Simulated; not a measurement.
**Os: a changed input and its effect**

System: Os (Fm-3m, 1 atom in the cell).
Method of run A: DFT PBE, scalar-relativistic, plane waves, PAW, no spin polarisation.

The structure was made by a generator; it need not be a known phase. Text and figures count atoms from 1; the logs count them from 0 in places.

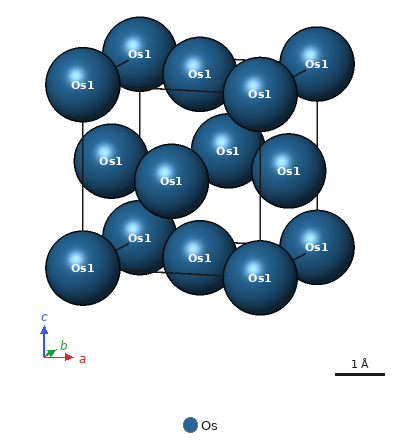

**Figure 1.** The input geometry (spheres-only view of the cell 4 times as large as that of the calculation, set on its symmetry axes, seen slightly off an axis; atoms are numbered from 1 in the order of the input).

Input file, run A:
```yaml
crystal:
  lattice:
    - [0.0, 1.9278827461, 1.9278827461]
    - [1.9278827461, 0.0, 1.9278827461]
    - [1.9278827461, 1.9278827461, 0.0]
  atoms:
    - { symbol: Os, position: [0.0, 0.0, 0.0] }
basis:
  ecutwfc: 420
  ecutrho_ratio: 4
kpoints:
  mp_grid: { grid: [8, 8, 8] }
hamiltonian:
  xc: pbe
scf:
  occupations: { method: gaussian, width: 0.05 }
output:
  forces: true
  stress: true
  eigenvalues: true
```

Hardware: 4 threads of an Arm (aarch64) CPU, shared host.

Output, shortened to warnings, some set-up lines, iterations and results (run A):
```
Basis set: ecut = 420 eV, 283 PW (Γ), exchange–correlation on 40×40×40 points (8 copies of the dense FFT grid, shifted against one another)
Symmetry: 48 space group operations
k-points: 29 of 512
Initial density: superposition of atomic densities (neutral atoms: chi_scale 0, normalization atom), corrected by the library's trained network
[...]
SCF iter   1: F=—  HF=-11384.421209 eV  |F-HF|=—  |Δ(HF+E_count)|=         —  Δρ=9.58e-3  dr2=2.82e-3  ethr=1.77e-3  ⟨swp⟩=5.1  Hψ=1777  notcnv=0
SCF iter   2: F=—  HF=-11384.420871 eV  |F-HF|=—  |Δ(HF+E_count)|=   3.37e-4  Δρ=4.56e-3  dr2=6.05e-4  ethr=1.76e-5  ⟨swp⟩=1.1  Hψ=584  notcnv=0
SCF iter   3: F=—  HF=-11384.421073 eV  |F-HF|=—  |Δ(HF+E_count)|=   2.02e-4  Δρ=2.53e-4  dr2=6.36e-6  ethr=3.78e-6  ⟨swp⟩=2.0  Hψ=450  notcnv=0
SCF iter   4: F=—  HF=-11384.421066 eV  |F-HF|=—  |Δ(HF+E_count)|=   7.32e-6  Δρ=9.72e-5  dr2=8.94e-7  ethr=3.97e-8  ⟨swp⟩=2.1  Hψ=524  notcnv=0
SCF iter   5: F=-11384.421066 eV  HF=-11384.421066 eV  |F-HF|=1.91e-8  |Δ(HF+E_count)|=   1.36e-7  Δρ=2.98e-5  dr2=6.50e-8  ethr=5.59e-9  ⟨swp⟩=2.8  Hψ=548  notcnv=0
SCF iter   6: F=-11384.421066 eV  HF=-11384.421066 eV  |F-HF|=3.84e-9  |Δ(HF+E_count)|=   6.61e-9  Δρ=9.67e-6  dr2=8.23e-9  ethr=4.06e-10  ⟨swp⟩=2.6  Hψ=1163  notcnv=0
SCF 1 converged in 6 iterations: F = -11384.421066 eV  dr2 = 8.23e-9
SCF converged after 6 iterations
Free energy (F): -11384.421066 eV
Harris-Foulkes:  -11384.421066 eV  (|F-HF|=3.84e-9)
Internal energy: -11384.418308 eV  (E = F + TS)
E sigma→0 (E₀):  -11384.419687 eV
Entropy (-TS):   -0.002758 eV (-2.758 meV/atom)
Fermi energy:    24.944537 eV
--- Per-component energies (eV) ---
  E_band       = -75.378416
  E_kinetic    = 561.360975
  E_local      = -806.110574  (includes V_loc(G=0)·N_el)
  E_nonlocal   = -2.023676
  E_hartree    = 332.313802
  E_xc         = -266.597940
  E_vxc        = -283.918186  (∫ρ·V_xc dr)
  E_paw        = -9011.679354  (= ΣΔE_a)
  E_vpaw       = -209.317405  (= ΣTr[D̂ρ^β])
  E_aug_tail   = -0.000087  (compensation charges beyond the density's cutoff)
  E_ewald      = -2191.681454
  E_smearing   = -0.002758  (= −TS)
  E_closure    = 0.000000  (closes the sum)
  Σ components = -11384.421066   (vs F -11384.421066, Δ=0.00e0)
--- Forces (eV/Å), atoms counted from 1 ---
  atom   1  Os    -0.00000000     0.00000000     0.00000000
  max |Σ_I F_I| component: 1.23e-31 eV/Å
--- Stress (GPa, compression-positive) ---
       -0.034435      -0.000000       0.000000
       -0.000000      -0.034435       0.000000
       -0.000000      -0.000000      -0.034435
  P = ⅓ Tr σ = -0.0344 GPa (-0.344 kbar)
```

For run B the input was changed thus:
```diff
-  mp_grid: { grid: [8, 8, 8] }
+  mp_grid: { grid: [10, 10, 10] }
-  xc: pbe
+  xc: hse06
```

Predict how the results change.

The total energies belong to different methods, so their difference says nothing on which is more stable or more accurate. The pressure goes from −0.03 to −13.19 GPa. The functional changes from PBE to HSE06. The SCF takes 14 iterations against 6. The irreducible k-points go from 29 to 47.

Output, shortened to warnings, some set-up lines, iterations and results (run B):
```
Warning: output.stress: scf.convergence.dr2_threshold = 1e-7 eV (the SCF's general default) is looser than the 1e-10 eV advised for a printed stress (1e-10 eV for each atom of the cell: 1). What an SCF threshold leaves in a stress goes as its square root, and in the free energy as the threshold itself, and one threshold admits the most on a small cell: of the crystals measured, under no hybrid …
Warning: output.stress: scf.exx.energy_threshold = 1e-6 eV is looser than the 1e-8 eV advised for a stress under a hybrid functional (1e-8 eV for each atom of the cell: 1). Every SCF of the exchange loop can meet its threshold on dr2 while the loop round them stops early: no threshold on dr2 bounds what that leaves in the stress. Set scf.exx.energy_threshold to 1e-8 eV or tighter. The threshold …
Basis set: ecut = 420 eV, 283 PW (Γ), exchange–correlation on 40×40×40 points (8 copies of the dense FFT grid, shifted against one another)
Symmetry: 48 space group operations
k-points: 47 of 1000
Initial density: superposition of atomic densities (neutral atoms: chi_scale 0, normalization atom), corrected by the library's trained network
[...]
SCF iter   1: F=—  HF=-11384.369528 eV  |F-HF|=—  |Δ(HF+E_count)|=         —  Δρ=6.30e-3  dr2=2.59e-3  ethr=1.77e-3  ⟨swp⟩=6.3  Hψ=2251  notcnv=0
SCF iter   2: F=—  HF=-11384.369388 eV  |F-HF|=—  |Δ(HF+E_count)|=   1.40e-4  Δρ=2.39e-3  dr2=1.61e-4  ethr=1.01e-6  ⟨swp⟩=2.0  Hψ=2217  notcnv=0  defer=1
SCF iter   3: F=—  HF=-11384.369619 eV  |F-HF|=—  |Δ(HF+E_count)|=   2.32e-4  Δρ=1.02e-3  dr2=2.80e-5  ethr=1.00e-6  ⟨swp⟩=2.0  Hψ=952  notcnv=0
SCF iter   4: F=—  HF=-11384.369678 eV  |F-HF|=—  |Δ(HF+E_count)|=   5.88e-5  Δρ=4.98e-5  dr2=5.72e-8  ethr=1.75e-7  ⟨swp⟩=2.0  Hψ=2022  notcnv=0
SCF iter   5: F=-11384.369678 eV  HF=-11384.369678 eV  |F-HF|=2.18e-11  |Δ(HF+E_count)|=   9.00e-8  Δρ=1.58e-6  dr2=1.66e-10  ethr=3.58e-10  ⟨swp⟩=3.0  Hψ=1144  notcnv=0
[... 7 lines ...]
SCF 2 stopped early in 6 iterations: F = -11385.630354 eV  dr2 = 7.60e-7
SCF iter   1: F=—  HF=-11385.630388 eV  |F-HF|=—  |Δ(HF+E_count)|=         —  Δρ=5.37e-5  dr2=9.56e-8  ethr=2.41e-7  ⟨swp⟩=3.7  Hψ=1376  notcnv=0
SCF iter   2: F=—  HF=-11385.630388 eV  |F-HF|=—  |Δ(HF+E_count)|=   1.45e-7  Δρ=3.09e-5  dr2=2.06e-8  ethr=4.16e-10  ⟨swp⟩=3.0  Hψ=1287  notcnv=0
SCF iter   3: F=-11385.630388 eV  HF=-11385.630388 eV  |F-HF|=2.93e-10  |Δ(HF+E_count)|=   6.52e-9  Δρ=6.32e-6  dr2=7.95e-10  ethr=1.10e-10  ⟨swp⟩=3.1  Hψ=1088  notcnv=0  …
SCF 3 converged in 3 iterations: F = -11385.630388 eV  dr2 = 7.95e-10
  Residual-converged pass: ⟨swp⟩=2.0  Hψ=897  notcnv=0  max |occ|·‖R‖ = 2.1e-6 eV (tolerance 2.4e-6 eV)  dr2=7.93e-10  dr2_onsite=6.70e-11  max |Δocc| = 1.0e-11
hybrid outer 2: dexx = +3.145e-7 eV, tail = 6.90e-9 eV, Δε = 2.38e-3 eV (about 7.17e-5 eV left of the loop's levels)
hybrid SCF converged: 2 outer / 9 inner (+5 warm-up), last move |dexx| = 3.15e-7 eV, tail = 6.90e-9 eV
Stability not checked: this state was not tested for a lower state beside it, because the functional holds exact exchange (a hybrid, or Hartree-Fock), whose exchange loop this test does not read (fock_operator; see scf.lower_state_search)
Free energy (F): -11385.630388 eV
Frozen-core exchange: fock
Harris-Foulkes:  -11385.630388 eV  (|F-HF|=2.93e-10)
Internal energy: -11385.628335 eV  (E = F + TS)
E sigma→0 (E₀):  -11385.629362 eV
Entropy (-TS):   -0.002053 eV (-2.053 meV/atom)
Fermi energy:    24.945875 eV
--- Per-component energies (eV) ---
  E_band       = -109.998775
  E_kinetic    = 560.237556
  E_local      = -802.319282  (includes V_loc(G=0)·N_el)
  E_nonlocal   = -0.856323
  E_hartree    = 329.961769
  E_xc         = -212.087926
  E_vxc        = -224.548388  (∫ρ·V_xc dr)
  E_exx        = -50.823976  (= α·E_x^exact, valence–valence)
  E_paw        = -9015.676628  (= ΣΔE_a)
  E_vpaw       = -200.787906  (= ΣTr[D̂ρ^β])
  E_aug_tail   = -0.000086  (compensation charges beyond the density's cutoff)
  E_ewald      = -2191.681454
  E_core_change = -2.381984  (= ΣΔE_core)
  E_smearing   = -0.002053  (= −TS)
  E_closure    = -0.000000  (closes the sum)
  Σ components = -11385.630388   (vs F -11385.630388, Δ=0.00e0)
--- Forces (eV/Å), atoms counted from 1 ---
  atom   1  Os    -0.00000000     0.00000000     0.00000000
  max |Σ_I F_I| component: 1.59e-32 eV/Å
--- Stress (GPa, compression-positive) ---
      -13.186718       0.000000      -0.000000
       -0.000000     -13.186718       0.000000
        0.000000       0.000000     -13.186718
  P = ⅓ Tr σ = -13.1867 GPa (-131.867 kbar)
```

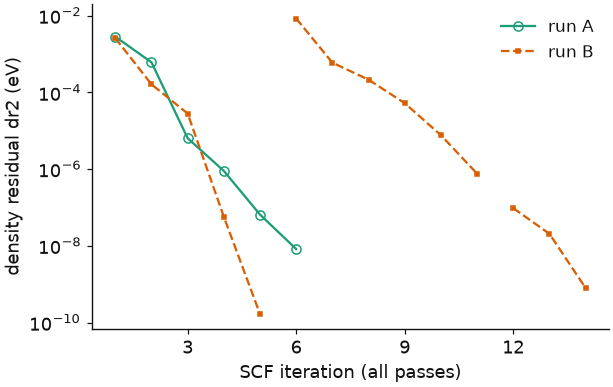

**Figure 2.** Convergence of the two runs: density residual dr2 against the SCF iteration. A break in a curve parts two SCF passes. Run A takes 6 iterations in all, and run B takes 14.

The two runs side by side:

```tsv
quantity	run A	run B
outcome	converged	converged
free energy per atom (eV)	−11384.4211	−11385.6304
energy per atom, smearing taken to zero (eV)	−11384.4197	−11385.6294
gap on the mesh (eV)	0.00	0.00
pressure (GPa)	−0.03	−13.19
largest force (eV/Å)	0.000	0.000
SCF iterations	6	14
irreducible k-points	29	47
plane waves at Γ	283	283
```

For both runs: Spin–orbit coupling is left out, which matters for Os. For run B: Warnings: the exchange loop's threshold is looser than advised for the stress; the SCF threshold is looser than advised for the printed stress. The cell is under a tension of 13.2 GPa at this level, so it is not at its volume of zero pressure.

Wall times: PBE single point, 0.26 s; HSE06 single point, 11 s. They ran on 4 threads (processor not recorded). The times give a sense of scale, and aren't a controlled comparison. The program was a development build.
